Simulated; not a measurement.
**Energy of ThP along a strain of the cell**

System: ThP (2 atoms in the cell).
Method: DFT PBE, scalar-relativistic, plane waves, PAW, no spin polarisation.

The 6 runs differ only in the geometry, by a strain of the cell at fixed fractional positions. Against run 3, the strain is εxx = η, εxy = 0.07 η and εyy = η. The structure was built on a prototype by a generator; it need not be a known phase.

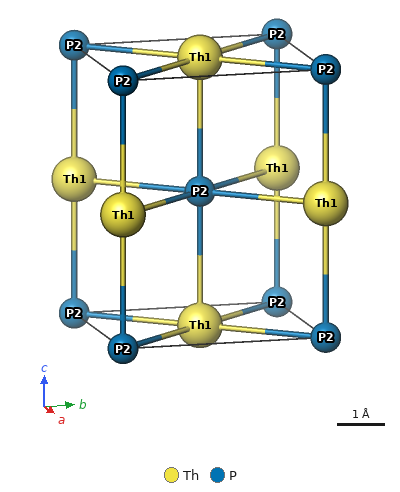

Figure 1. The structure of run 3 (ball-and-stick view of the cell 2 times as large as that of the calculation, set on its symmetry axes, seen slightly off an axis; atoms are numbered from 1 in the order of the input).

## Input of run 3
```yaml
crystal:
  lattice:
    - [-0.2049754508, 2.9794645882, 2.9282207255]
    - [2.9794645882, -0.2049754508, 2.9282207255]
    - [2.7744891374, 2.7744891374, 0.0]
  atoms:
    - { symbol: Th, position: [0.5, 0.5, 0.5] }
    - { symbol: P, position: [0.0, 0.0, 0.0] }
basis:
  ecutwfc: 420
kpoints:
  mp_grid: { grid: [14, 14, 14] }
hamiltonian:
  xc: pbe
scf:
  occupations: { method: gaussian, width: 0.15 }
output:
  forces: true
  stress: true
  eigenvalues: true
```

Command:
```bash
dft run input.yaml --threads 2 --pin off --max-ram 5120MiB --backend cpu --events-out ev --progress --plain --runs-dir out
```

Run 4 differs from it as follows:
```diff
-    - [-0.2049754508, 2.9794645882, 2.9282207255]
-    - [2.9794645882, -0.2049754508, 2.9282207255]
-    - [2.7744891374, 2.7744891374, 0.0]
+    - [-0.2049754508, 3.0307084509, 2.9282207255]
+    - [3.0307084509, -0.2049754508, 2.9282207255]
+    - [2.8257330001, 2.8257330001, 0.0]
```

## Results, with one run withheld

| run | strain parameter η (%) | free energy per atom, from the lowest run given (meV) | pressure (GPa) |
| --- | --- | --- | --- |
| 1 | −3.4562 | 18.23 | 4.27 |
| 2 | −1.7281 | 0.00 | −0.01 |
| 3 | 0.0000 | 10.36 | −3.49 |
| 4 | 1.7281 | ? | ? |
| 5 | 3.4562 | 97.39 | −8.53 |
| 6 | 5.1842 | 165.94 | −10.28 |

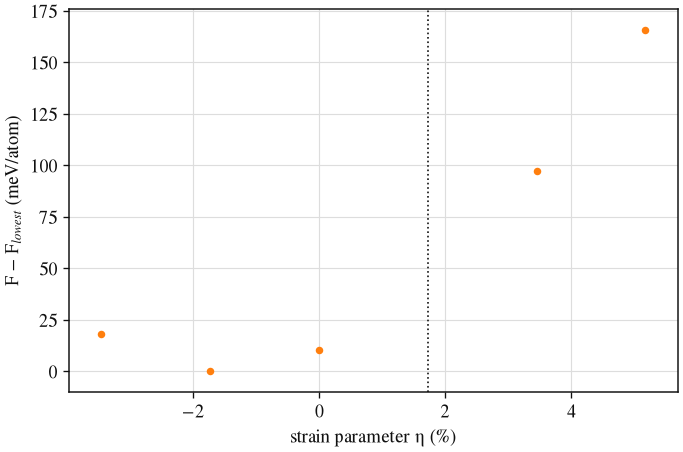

Figure 2. Free energy per atom of the runs given; the dotted line marks run 4.

Fit the runs given and predict run 4.

A cubic polynomial in the coordinate, fitted to the 5 runs given, misses them by at most 0.14 meV per atom. With x = η − 0.6912, it reads F = 21.166 + 18.45 x + 3.6939 x² − 0.14025 x³ (meV per atom). At run 4 it gives 44.11 meV per atom, and the run itself gives 44.28. The fit has its minimum at η = −1.5261 %.

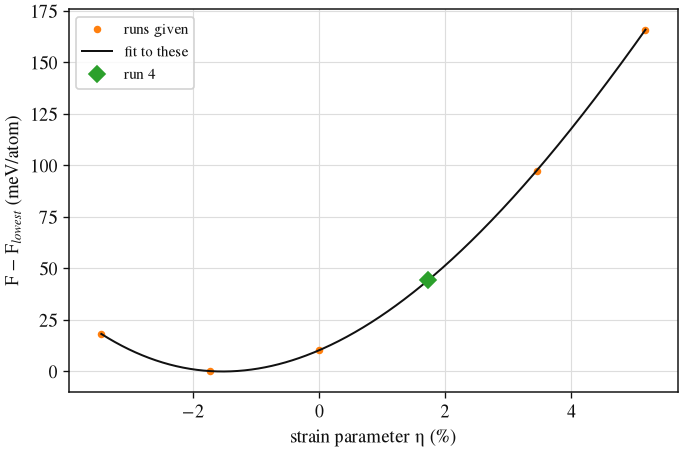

Figure 3. The fit and the withheld run.

## Output, shortened to warnings, some set-up lines, iterations and results (run 4)
```
Basis set: ecut = 420 eV, 1025 PW (Γ), exchange–correlation on 60×60×54 points (8 copies of the dense FFT grid, shifted against one another)
Symmetry: 8 space group operations
k-points: 428 of 2744
Initial density: superposition of atomic densities (neutral atoms: chi_scale 0, normalization atom), corrected by the library's trained network
[...]
SCF iter   1: F=—  HF=-13992.315565 eV  |F-HF|=—  |Δ(HF+E_count)|=         —  Δρ=1.74e-3  dr2=6.04e-4  ethr=1.77e-3  ⟨swp⟩=4.9  Hψ=28817  notcnv=0
SCF iter   2: F=—  HF=-13992.315228 eV  |F-HF|=—  |Δ(HF+E_count)|=   3.37e-4  Δρ=9.42e-4  dr2=2.28e-4  ethr=3.55e-6  ⟨swp⟩=2.3  Hψ=14001  notcnv=0  defer=5
SCF iter   3: F=—  HF=-13992.315428 eV  |F-HF|=—  |Δ(HF+E_count)|=   2.01e-4  Δρ=1.86e-4  dr2=1.08e-5  ethr=1.34e-6  ⟨swp⟩=2.4  Hψ=8217  notcnv=0  defer=5
SCF iter   4: F=—  HF=-13992.315433 eV  |F-HF|=—  |Δ(HF+E_count)|=   4.32e-6  Δρ=6.96e-5  dr2=1.34e-6  ethr=6.35e-8  ⟨swp⟩=2.3  Hψ=7853  notcnv=0  defer=5
SCF iter   5: F=-13992.315433 eV  HF=-13992.315433 eV  |F-HF|=2.28e-9  |Δ(HF+E_count)|=   4.34e-7  Δρ=8.13e-6  dr2=3.57e-8  ethr=7.88e-9  ⟨swp⟩=2.4  Hψ=8722  notcnv=0  defer=5
SCF iter   6: F=-13992.315433 eV  HF=-13992.315433 eV  |F-HF|=1.32e-9  |Δ(HF+E_count)|=   8.56e-9  Δρ=3.05e-6  dr2=4.00e-9  ethr=2.10e-10  ⟨swp⟩=4.7  Hψ=28678  notcnv=0
SCF 1 converged in 6 iterations: F = -13992.315433 eV  dr2 = 4.00e-9
SCF converged after 6 iterations
Free energy (F): -13992.315433 eV
Harris-Foulkes:  -13992.315433 eV  (|F-HF|=1.32e-9)
Internal energy: -13992.300838 eV  (E = F + TS)
E sigma→0 (E₀):  -13992.308136 eV
Entropy (-TS):   -0.014595 eV (-7.297 meV/atom)
Fermi energy:    12.068174 eV
--- Per-component energies (eV) ---
  E_band       = -18.918940
  E_kinetic    = 292.824410
  E_local      = -427.084549  (includes V_loc(G=0)·N_el)
  E_nonlocal   = 192.067671
  E_hartree    = 107.329865
  E_xc         = -449.676455
  E_vxc        = -237.373525  (∫ρ·V_xc dr)
  E_paw        = -12617.910848  (= ΣΔE_a)
  E_vpaw       = -54.012589  (= ΣTr[D̂ρ^β])
  E_aug_tail   = 0.000003  (compensation charges beyond the density's cutoff)
  E_ewald      = -1089.850935
  E_smearing   = -0.014595  (= −TS)
  E_closure    = -0.000000  (closes the sum)
  Σ components = -13992.315433   (vs F -13992.315433, Δ=0.00e0)
--- Forces (eV/Å), atoms counted from 1 ---
  atom   1  Th     0.00000000     0.00000000     0.00000000
  atom   2  P      0.00000000     0.00000000    -0.00000000
  max |Σ_I F_I| component: 1.58e-30 eV/Å
--- Stress (GPa, compression-positive) ---
       -8.082433       4.405753       0.000000
        4.405753      -8.082433      -0.000000
        0.000000      -0.000000      -2.722530
  P = ⅓ Tr σ = -6.2958 GPa (-62.958 kbar)
```

Notes: Spin–orbit coupling is left out, which matters for Th.

Run times: 6 timed runs behind this (PBE single point; inputs of 2 atoms) needed 4.5 to 5.6 s of wall time each (median 5 s), on 2 threads of AMD EPYC 9R14 (Zen 4). The hosts were shared with other jobs. The program was a development build.
